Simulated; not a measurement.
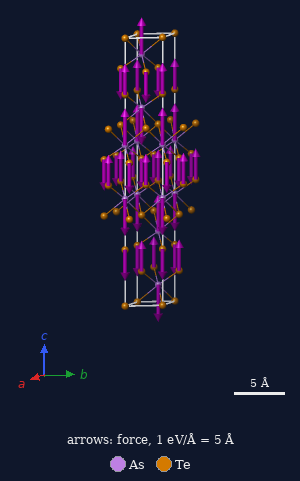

Starting geometry of solid Te3As2 (built on the tetradymite type) with the computed forces as purple arrows. Style: ball-and-stick. Shown: the conventional cell (3 times the calculation's cell), slightly off an axis. Lengths and directions refer to the drawn axes.

All numbers below come from DFT, PBEsol, plane waves, PAW.

Input
```yaml
crystal:
  lattice:
    - [1.9195372, 1.1082453191, 9.028988368]
    - [-1.9195372, 1.1082453191, 9.028988368]
    - [0.0, -2.2164906383, 9.028988368]
  atoms:
    - { symbol: As, position: [0.4, 0.4, 0.4] }
    - { symbol: As, position: [0.6, 0.6, 0.6] }
    - { symbol: Te, position: [0.21, 0.21, 0.21] }
    - { symbol: Te, position: [0.79, 0.79, 0.79] }
    - { symbol: Te, position: [0.0, 0.0, 0.0] }
kpoints:
  mp_grid: { grid: [6, 6, 6] }
hamiltonian:
  xc: pbesol
scf:
  occupations: { method: fermi_dirac, width: 0.03 }
relax:
  f_tol: 0.01
  cell: {}
  max_steps: 120
```

Run as
```bash
dft run input.yaml --threads 2 --pin off --max-ram 29491MiB --backend cpu --events-out ev --progress --plain --runs-dir out
```

Question: What follows when this structure is relaxed?

Answer: It isn't relaxed: the largest force vector, on As atoms, is 0.75 eV/Å. The final displacements have little in common with the starting forces (cosine between the two patterns −0.03). The largest moves relative to the cell, 0.13 Å, are those of Te3 and Te4. Te4 goes along −c. Largest moves by element: Te 0.13 Å, As 0.10 Å. Cell: a = b 3.839 → 4.039 Å (+5.2 %), c 27.087 → 28.702 Å (+6.0 %). Volume +17.3 %. Some distances before and after: Te3–Te4 3.229 → 3.597 Å, As1–Te4 2.696 → 2.827 Å, As1–Te5 2.859 → 2.956 Å. The space group stays R-3m (No. 166). The energy falls by 134 meV per atom in 6 accepted moves (7 points after the start). Largest force component: 0.75 eV/Å at the start, 0.00098 eV/Å at the end. Pressure: 12.72 GPa at the start and 0.01 GPa at the end. The SCF was repeated once at an unchanged geometry on a basis and grid sized afresh for the cell, which shifted the energy by 0.8 meV per atom at most.

The PBEsol relaxation behind this (5 atoms in its input) took 25 s of wall time on 2 threads of AMD EPYC 7R13 (Zen 3), with a peak memory of 0.65 GiB. The host was shared, so the time is rough. The program was a development build.
